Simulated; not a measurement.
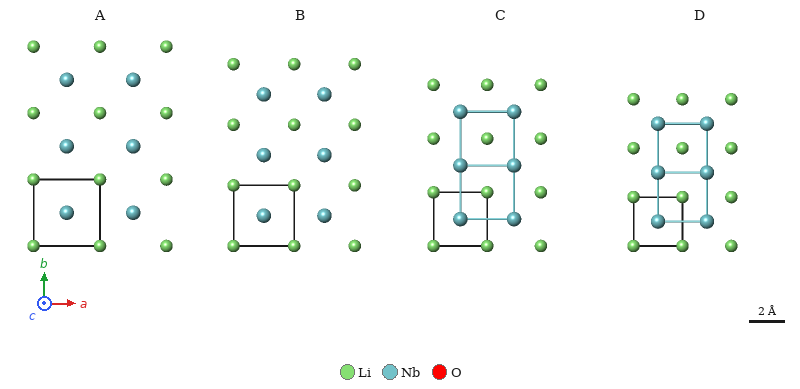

4 geometries from one relaxation of a crystal of LiNbO (a generated structure, set up in P4/mmm) (coarse preliminary run), in shuffled order. A ball-and-stick model of the cell of the calculation, repeated 2 × 3 × 1 with one cell outlined, seen along the c axis.

These are results of DFT PBE, scalar-relativistic, plane waves, PAW, not measurements. Settings: plane-wave cutoff 420 eV; k-point mesh 6 × 6 × 4; occupations gaussian; smearing width 0.1 eV; no spin polarisation; cell and atoms relaxed; force threshold 0.04 eV/Å; at most 70 steps.

### Order the frames from highest to lowest energy.

D, C, B, A. They are steps 0, 2, 5, 13, at +1388 meV per atom, +580 meV per atom, +247 meV per atom relative to the last. Over 10 accepted moves (13 points after the start) the energy falls by 1388 meV per atom. All forces vanish by symmetry, so only the cell relaxes. The pressure goes from 48.77 to 0.22 GPa. The SCF was repeated 3 times at an unchanged geometry on a basis and grid sized afresh for the cell, which shifted the energy by 138 meV per atom at most. No atom moves by more than 0.005 Å relative to the cell. The drawn cell changes as follows: a = b 2.850 → 3.872 Å (+35.9 %), c 4.003 → 3.875 Å (−3.2 %); the volume changes by +78.7 %. Some distances before and after: Nb–Nb 2.850 → 3.872 Å, Li–Nb 2.015 → 2.738 Å, Nb–O 2.002 → 1.938 Å. The space group stays P4/mmm (No. 123). The run took 52 s on 1 thread of Intel(R) Xeon(R) Platinum 8259CL CPU @ 2.50GHz (Skylake/Cascade Lake), with other jobs on the host, peak memory 0.4 GiB.

Limits of the set-up: the k-point mesh may be coarse for a cell with partly filled bands; without a dispersion correction the spacing of layers or molecules that only dispersion holds together is unreliable.
